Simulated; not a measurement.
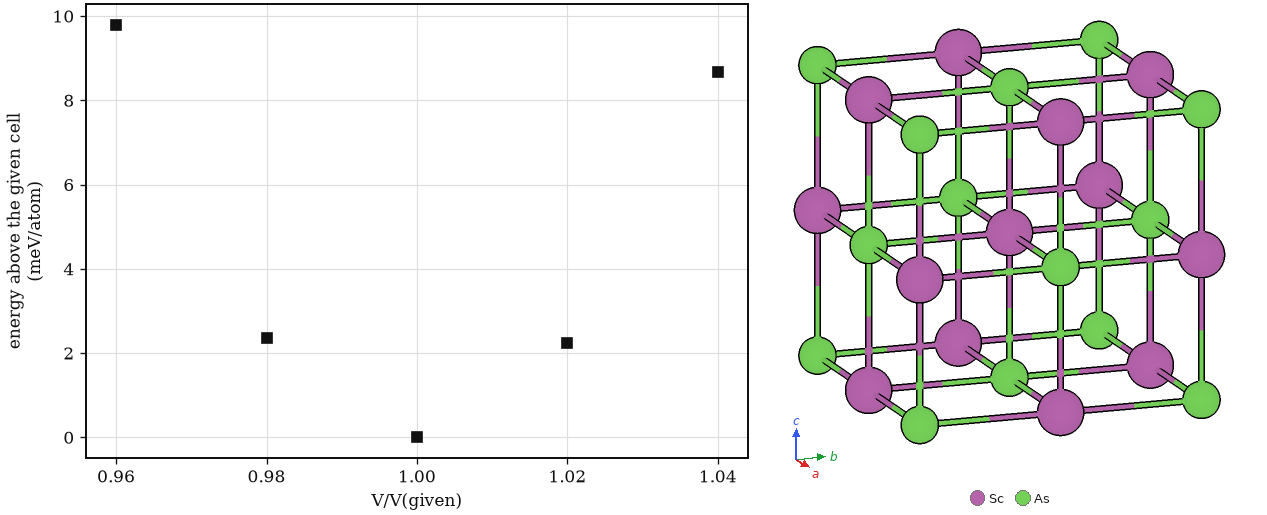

The plot gives the computed energy above the given cell against V/V(given) for ScAs, space group Fm-3m (No. 225) (cell built by us, not taken from a database). The conventional cell is drawn beside the plot.

Starting cell:
```cif
data_structure
_symmetry_space_group_name_H-M 'P 1'
_symmetry_Int_Tables_number 1
_cell_length_a 3.8352
_cell_length_b 3.8352
_cell_length_c 3.8352
_cell_angle_alpha 60.000
_cell_angle_beta 60.000
_cell_angle_gamma 60.000
_cell_volume 39.89
loop_
_atom_site_label
_atom_site_type_symbol
_atom_site_fract_x
_atom_site_fract_y
_atom_site_fract_z
_atom_site_occupancy
Sc1 Sc 0.50000 0.50000 0.50000 1
As1 As 0.00000 0.00000 0.00000 1
```

Method: plane-wave density functional theory, PAW datasets, Gaussian smearing 0.05 eV: equation of state, the given zero-pressure cell scaled in volume with shape and atoms relaxed (as far as symmetry leaves them free). Level: PBE with D4, no spin polarisation. The state reached is without moments.

exact exchange fraction 0; fraction rule fixed; exchange screening 0 1/Å; wave cutoff 420 eV; k mesh 8×8×8.

V(given) is 19.94 Å³/atom.

From this curve and the settings, what does the calculation give for the pressure at the same points?

The pressure falls from 4.07 GPa at V/V(given) 0.96 to −3.36 GPa at 1.04, and changes sign near 1.00.

```json
{"V/V(given)": "0.96", "pressure (GPa)": "4.07"}
{"V/V(given)": "0.98", "pressure (GPa)": "1.93"}
{"V/V(given)": "1.00", "pressure (GPa)": "-0.01"}
{"V/V(given)": "1.02", "pressure (GPa)": "-1.77"}
{"V/V(given)": "1.04", "pressure (GPa)": "-3.36"}
```

Cost: 5 of the runs behind this (inputs of 2 atoms) needed 0.51 to 0.52 s of wall time each (median 0.52 s), on 4 threads of Arm Neoverse V1. Launch command: `dft run input.yaml --threads 4 --pin off --max-ram 8192MiB --backend cpu --events-out ev --progress --plain --runs-dir out`. The hosts were shared, so the times are rough. The program was a development build.
